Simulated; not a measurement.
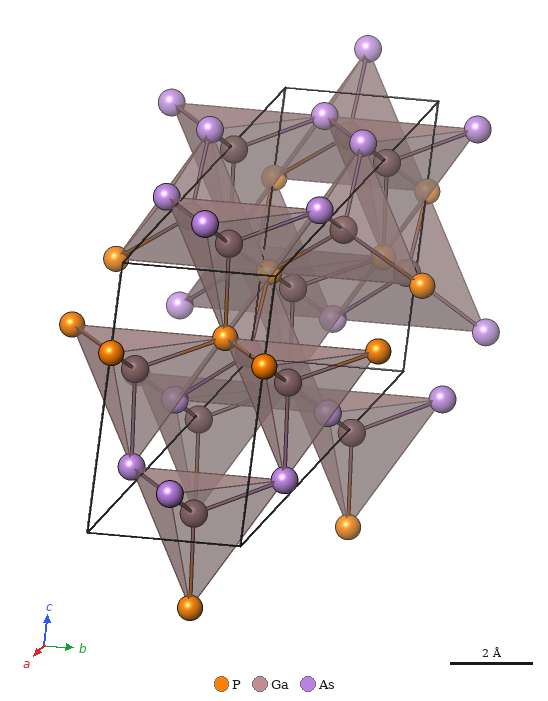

The figure gives a polyhedral picture of the atoms, viewed slightly off an axis. Lines trace the edges of the conventional unit cell. Some atoms of the next cells are drawn as well.

Ga2AsP, space group Cm (No. 8), a = 14.586 Å, b = 3.919 Å, c = 6.782 Å, α = 90.00°, β = 117.66°, γ = 90.00°. The structure was taken from a structure type filled with these elements by a generator (whether the compound takes this form wasn't checked). Earlier steps of the study, as a rule a relaxation of our own, may have changed the cell and positions, so they can lie some per cent off the listed ones. The program was used for an electronic-structure calculation on it.

This one geometry was computed with an electronic-structure code (DFT, plane waves, PAW) at four levels of theory: PBE, HSE06, r2SCAN and PBE0. It was relaxed beforehand with r2SCAN.

Which level gives the highest pressure at this volume, and what does that say about its equilibrium volume?

Answer. Highest: PBE (2.6 GPa), which points to the largest equilibrium volume. Lowest, with the smallest volume: r2SCAN (0.0 GPa) and PBE0 (0.5 GPa). Levels within 0.5 GPa of each other can't be told apart.

How does the band gap change with the level of theory?

Answer. PBE: a gap of 0.98 eV, direct; r2SCAN: a gap of 1.35 eV, direct; HSE06: a gap of 1.76 eV, direct; PBE0: a gap of 2.40 eV, direct.

Collect the results in a table.

Answer.
| level | cutoff (eV) | k-mesh of the run's cell | gap (eV) | pressure (GPa) |
| --- | --- | --- | --- | --- |
| PBE | 420 | 8×8×4 | 0.98 | 2.6 |
| HSE06 | 420 | 4×4×4 | 1.76 | 0.7 |
| r2SCAN | 500 | 8×8×4 | 1.35 | 0.0 |
| PBE0 | 420 | 4×4×4 | 2.40 | 0.5 |

Gaps are taken on the k-mesh, the band path or extra points of each run.

Wall times with 8 atoms in the input: PBE band structure, 34 s; r2SCAN single point, 50 s; PBE0 single point, 6.2 min; HSE06 single point, 6.2 min. They ran on 4 threads of Arm Neoverse V1. Launch command: `dft run input.yaml --threads 4 --pin off --max-ram 6451MiB --backend cpu --events-out ev --progress --plain --runs-dir out`. Each time covers all that its run computed. The hosts were shared, and the program was a development build.
